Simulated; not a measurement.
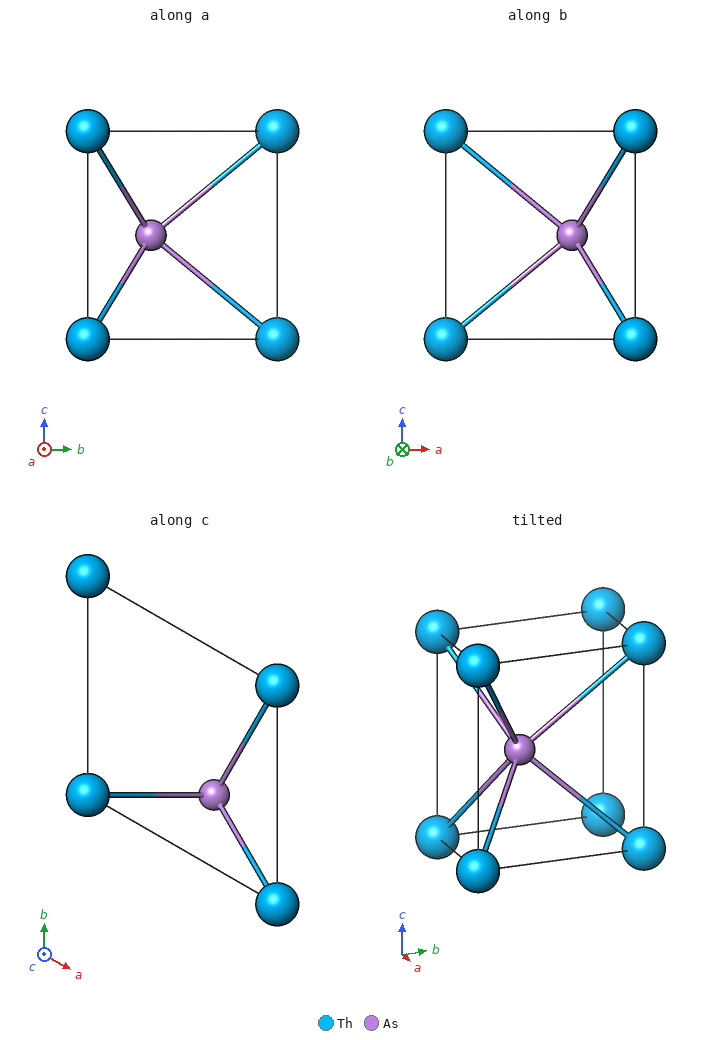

View along the a axis, along the b axis, along the c axis and slightly off an axis, drawn as a ball-and-stick model. Thin lines show the conventional unit cell, with boundary atoms drawn in all their periodic places.

Lattice parameters: a = 4.1093 Å, b = 4.1093 Å, c = 3.9072 Å, α = 90.000°, β = 90.000°, γ = 120.000°.

### Give the atomic positions as a CIF with its space group and independent sites.

```cif
data_structure
_symmetry_space_group_name_H-M 'P -6 m 2'
_symmetry_Int_Tables_number 187
_cell_length_a 4.1093
_cell_length_b 4.1093
_cell_length_c 3.9072
_cell_angle_alpha 90.000
_cell_angle_beta 90.000
_cell_angle_gamma 120.000
_cell_volume 57.14
loop_
_atom_site_label
_atom_site_type_symbol
_atom_site_symmetry_multiplicity
_atom_site_Wyckoff_symbol
_atom_site_fract_x
_atom_site_fract_y
_atom_site_fract_z
_atom_site_occupancy
Th1 Th 1 a 0.0000 0.0000 0.0000 1
As1 As 1 f 0.6667 0.3333 0.5000 1
```

It goes back to a structure type filled with these elements by a generator (whether the compound takes this form wasn't checked). It was relaxed with the program, DFT PBEsol, scalar-relativistic, plane waves, PAW under a constraint or pressure on the cell, so some stress remains.

At this level of theory the cell isn't at rest (stretched, at -6 GPa), so its distances can differ from those at equilibrium, the more so the softer the solid.

A run of the PBEsol fixed-volume relaxation behind this (2 atoms in its input) needed 3.6 s on 4 threads of Arm Neoverse V1. The command was `dft run input.yaml --threads 4 --pin off --max-ram 4096MiB --backend cpu --events-out ev --progress --plain --runs-dir out`. The host was shared, so the time is rough. The program was a development build.
